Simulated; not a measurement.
System: ZrN, space group Fm-3m (No. 225) (one of a set of cubic test structures, which need not be the stable phase).

One of the inputs:
```
crystal:
  lattice:
    - [0.0, 2.284563293272, 2.284563293272]
    - [2.284563293272, 0.0, 2.284563293272]
    - [2.284563293272, 2.284563293272, 0.0]
  atoms:
    - { symbol: Zr, position: [0.0, 0.0, 0.0] }
    - { symbol: "N", position: [0.5, 0.5, 0.5] }
kpoints:
  mp_grid: { grid: [4, 4, 4] }
hamiltonian:
  xc: hse06
  pseudopotentials:
    kind: paw
    paw:
      "N": "pseudopotentials/pbe/paw/dft_paw_generated_hard_1/N.paw"
      Zr: "pseudopotentials/pbe/paw/dft_paw_generated_hard_1/Zr.paw"
scf:
  occupations: { method: fermi_dirac, width: 0.1 }
  convergence: { dr2_threshold: "1e-10 eV" }
  exx: { energy_threshold: "2e-8 eV", singularity: regularized }
output:
  forces: true
  stress: true
  eigenvalues: true
```

Run as:
```bash
dft run input.yaml --threads 2
```

Method: equation of state of a cubic crystal from periodic Kohn-Sham density functional theory without spin, third-order Birch-Murnaghan fit to the free energies; pressure corrected for the finite basis (development build). Level: HSE06.

```csv
setting,value
structure type,rock salt
atoms in cell,2
space group number,225
lattice centring,face-centred primitive
k mesh,4×4×4
occupation method,Fermi–Dirac
occupation width,0.1 eV
wave cutoff,700 eV
datasets,hard PAW
density tolerance,1e-10 eV
bands,13
density cutoff ratio,4
search for lower states,default
exchange singularity,regularized
```

Predict the energy above the lowest point and pressure against volume. The volume takes the values 11.19, 11.56, 11.92, 12.29, 12.65 Å³/atom.

A third-order Birch–Murnaghan fit gives V0 = 11.87 Å³/atom, B0 = 273 GPa and B′ = 4.3. The energy above the lowest point is 36.6 meV/atom at volume 11.19 Å³/atom and 38.8 meV/atom at 12.65 Å³/atom; the lowest computed point is at volume 11.92 Å³/atom (0.0 meV/atom), and no other minimum shows among the points. The pressure falls from 18.2 GPa at volume 11.19 Å³/atom to −15.1 GPa at 12.65 Å³/atom, and changes sign near 11.88 Å³/atom.

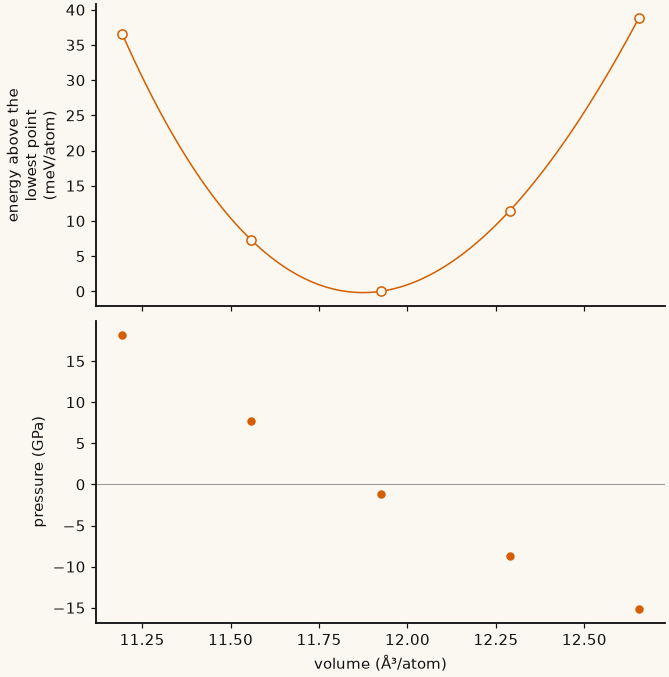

Caveats: coarse k-mesh, values are not converged in k; pseudopotentials made with PBE, not this functional.
